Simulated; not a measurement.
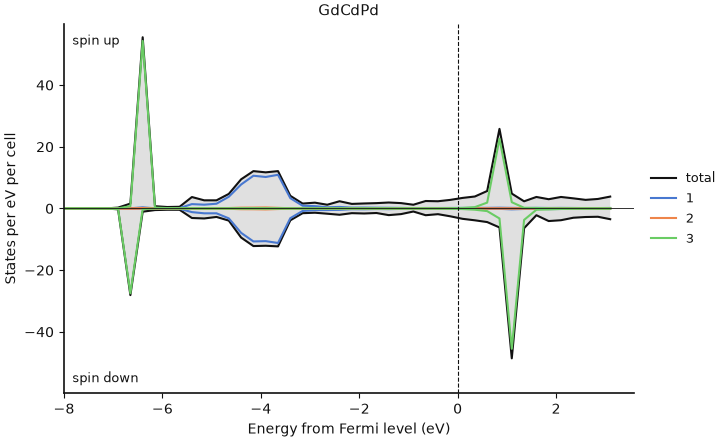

Density of states. Energies are counted from the Fermi level. The partial curves are projected on Löwdin-orthogonalised atomic shells. Spin-down states are drawn negative.

The material is GdCdPd, space group P1 (No. 1), 9 atoms in the cell, a distorted cell; a = 7.50 Å, b = 7.95 Å, c = 3.97 Å, α = 92.78°, β = 93.00°, γ = 60.44°.

Method: DFT with PBE, PAW plane waves, Ueff = 2.25 eV on Gd f; Ueff = 3.45 eV on Pd d, spin-polarised, 3×3×5 k mesh, Fermi-Dirac smearing of 0.1 eV.

**The numbered curves are projections. Which is which? The candidates: Cd 4d, Gd 4f, Pd 4d.**

1 is Pd 4d; 2 is Cd 4d; 3 is Gd 4f.

**Metal or insulator, and how many states lie at the Fermi level?**

It is a metal. The density of states at the Fermi level is about 6.1 per eV and cell (mean within 0.25 eV), or 0.67 per atom.

The atoms aren't at rest in this cell (largest force 4.7 eV/Å), so the relaxed material can differ. The cell is at 5 GPa in this functional. Spin-orbit coupling is left out, which matters for Gd.

Timing: the run behind this (9 atoms in its input) needed 1.8 min (wall time) on 2 threads (processor not recorded). The program was a development build.
